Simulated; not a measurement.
System: MoW, space group Fd-3m (No. 227) (cell built by us, not taken from a database).

Structure:
```xyz
4
Lattice="0.0000 3.1730 3.1730 3.1730 0.0000 3.1730 3.1730 3.1730 0.0000" Properties=species:S:1:pos:R:3 pbc="T T T"
Mo    4.7595    4.7595    4.7595
Mo    3.1730    3.1730    3.1730
W     1.5865    1.5865    1.5865
W     0.0000    0.0000    0.0000
```

Computed with an electronic-structure code: elastic stress-strain coefficients at zero temperature from small strains of the given cell, Voigt order xx yy zz yz xz xy, Cartesian axes of the cell vectors; plane waves with PAW datasets, Γ-centred k mesh. Level: PBE, no spin polarisation.

| setting | value |
| --- | --- |
| wave cutoff | 420 eV |
| k mesh | 12×12×12 |
| occupations | Fermi–Dirac |
| smearing width | 0.15 eV |
| ions | relaxed |
| strain amplitude | 0.005 |

What does the calculation give for the stiffness matrix in Voigt order?

All six eigenvalues of the matrix are positive (the least is 119 GPa), so the crystal is mechanically stable. Over all directions E runs from 313 to 389 GPa, a ratio of 1.24. E is 389 GPa along x, y and z alike, and 313 GPa along the body diagonal x + y + z. The Hill averages are K = 280 GPa and G = 132 GPa, Poisson's ratio 0.30; K/G = 2.12, above Pugh's empirical 1.75, a sign of ductile behaviour in a metal.

Stiffness matrix C (GPa), Voigt order:
```json
{"": "xx", "xx": "484.5", "yy": "178.1", "zz": "178.1", "yz": "0.0", "xz": "0.0", "xy": "0.0"}
{"": "yy", "xx": "178.1", "yy": "484.5", "zz": "178.1", "yz": "0.0", "xz": "0.0", "xy": "0.0"}
{"": "zz", "xx": "178.1", "yy": "178.1", "zz": "484.5", "yz": "0.0", "xz": "0.0", "xy": "0.0"}
{"": "yz", "xx": "0.0", "yy": "0.0", "zz": "0.0", "yz": "119.3", "xz": "0.0", "xy": "0.0"}
{"": "xz", "xx": "0.0", "yy": "0.0", "zz": "0.0", "yz": "0.0", "xz": "119.3", "xy": "0.0"}
{"": "xy", "xx": "0.0", "yy": "0.0", "zz": "0.0", "yz": "0.0", "xz": "0.0", "xy": "119.3"}
```

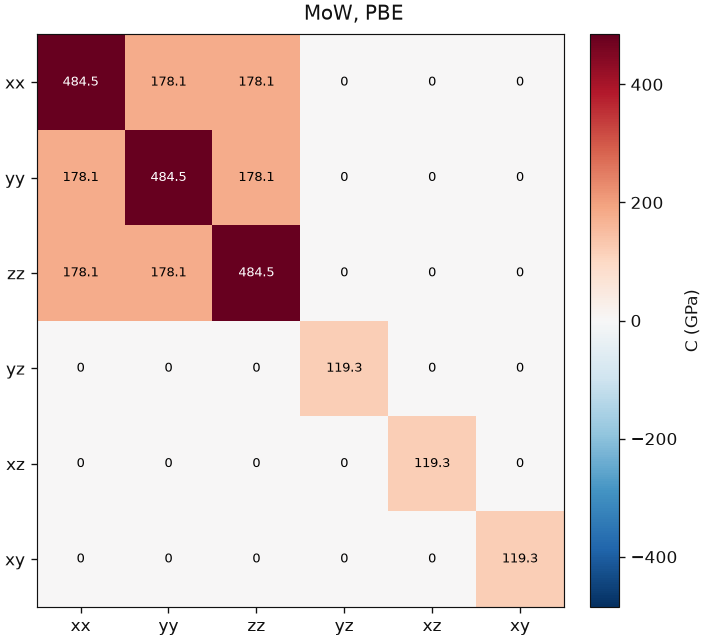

Limits of the calculation: metal sensitive to the k mesh.

The PBE elastic-constant run behind this (4 atoms in its input) took 9.2 min of wall time on one thread of Intel Xeon at 2.5 GHz (Skylake/Cascade Lake), with a peak memory of 0.79 GiB. Launch command: `dft run input.yaml --threads 1 --pin off --max-ram 2560MiB --backend cpu --events-out ev --progress --plain --runs-dir out`. The host was shared with other jobs. The program was a development build.
